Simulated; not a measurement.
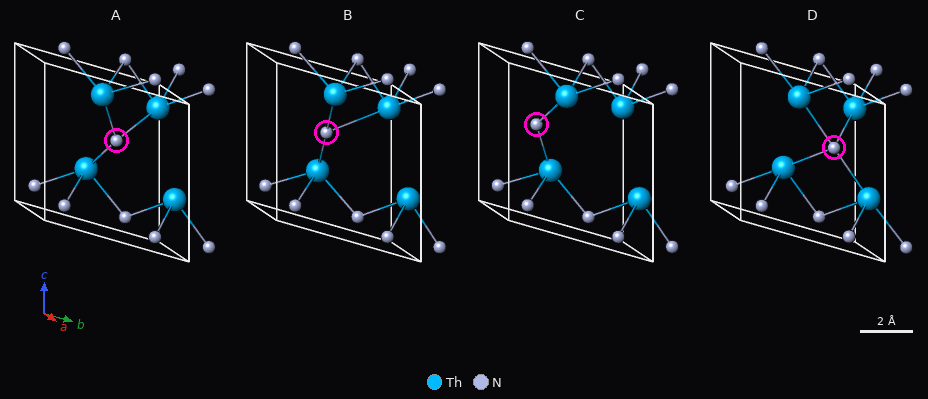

4 geometries from a converged minimum-energy path of a defect cell of composition Th$_{4}$N$_{3}$ (7 atoms in the cell), shuffled. Style: ball-and-stick. Shown: the reduced simulation cell (origin moved), slightly off an axis. The moving atom is ringed, with any periodic copies. Lengths and directions refer to the drawn axes. Bonds to atoms that aren't drawn are left out.

Level of theory: DFT PBE, scalar-relativistic, plane waves, PAW. Set-up: plane-wave cutoff 420 eV; k-point mesh 5 × 5 × 5; Gaussian smearing 0.05 eV; 3 movable images; climbing image.

One of them is the converged climbing image. Which?

Answer. B. In order along the path, whose images run from 0 to 4: D (image 0, 0.00 eV), A (image 1, +1.45 eV), B (image 2, +2.69 eV), C (image 3, +1.45 eV). It is a vacancy jump: a nearby atom moves into the empty site and leaves its own site empty. An N atom travels furthest, 3.66 Å from end to end, along [−1 −1 0], on a straight line. At the highest image its nearest neighbour (Th) is 2.15 Å away, against 2.59 Å at the start, and the surrounding atoms stand up to 0.33 Å off the mean of their end positions.

Limits of the set-up: the cell has an odd number of electrons but was run without spin polarisation; the periodic images lie only 3.7 Å apart, so the values are limited by the cell's size.

The run took of the order of 20 core-minutes on a shared host.
